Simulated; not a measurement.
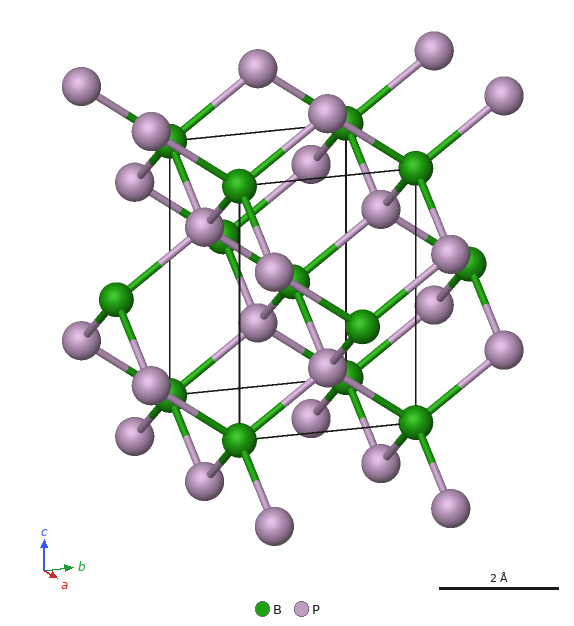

Ball-and-stick drawing of the structure, looking slightly off an axis. The lines enclose the conventional unit cell; boundary atoms appear with their images. Atoms of adjacent cells appear where they bond to atoms in the box.

BP, space group I-4m2 (No. 119), a = 3.208 Å, b = 3.208 Å, c = 4.446 Å, α = 90.00°, β = 90.00°, γ = 90.00°. Provenance: a structure type filled with these elements by a generator (whether the compound takes this form wasn't checked). The cell was then strained or its atoms displaced on purpose. It went into a calculation with the program.

This one geometry was computed with an electronic-structure code (DFT, plane waves, PAW) at three levels of theory: r2SCAN, HSE06 and PBE. It was relaxed with r2SCAN and then strained.

Question: Which level gives the highest pressure at this volume, and what does that say about its equilibrium volume?

Answer: Highest: PBE (4.8 GPa), which points to the largest equilibrium volume. Lowest, with the smallest volume: HSE06 (2.2 GPa). Levels within 0.5 GPa of each other can't be told apart.

Question: How does the band gap change with the level of theory?

Answer: PBE: a gap of 0.90 eV, indirect; r2SCAN: a gap of 1.06 eV, indirect; HSE06: a gap of 1.62 eV, indirect.

Question: Collect the results in a table.

Answer:
| level | cutoff (eV) | k-mesh of the run's cell | gap (eV) | pressure (GPa) |
| --- | --- | --- | --- | --- |
| r2SCAN | 500 | 10×10×10 | 1.06 | 3.5 |
| HSE06 | 420 | 6×6×6 | 1.62 | 2.2 |
| PBE | 420 | 10×10×10 | 0.90 | 4.8 |

Gaps are taken on the k-mesh, the band path or extra points of each run.

Wall times with 2 atoms in the input: PBE single point, 1.3 s on 2 threads; r2SCAN single point, 2.2 s on 2 threads; HSE06 single point, 19 s on one NVIDIA H100 GPU, with 2 threads. They ran on 2 threads of AMD EPYC 7R13 (Zen 3), plus one NVIDIA H100 GPU for one of the runs. The times give a sense of scale, and aren't a controlled comparison. The hosts were shared, so the times are rough. The program was a development build.
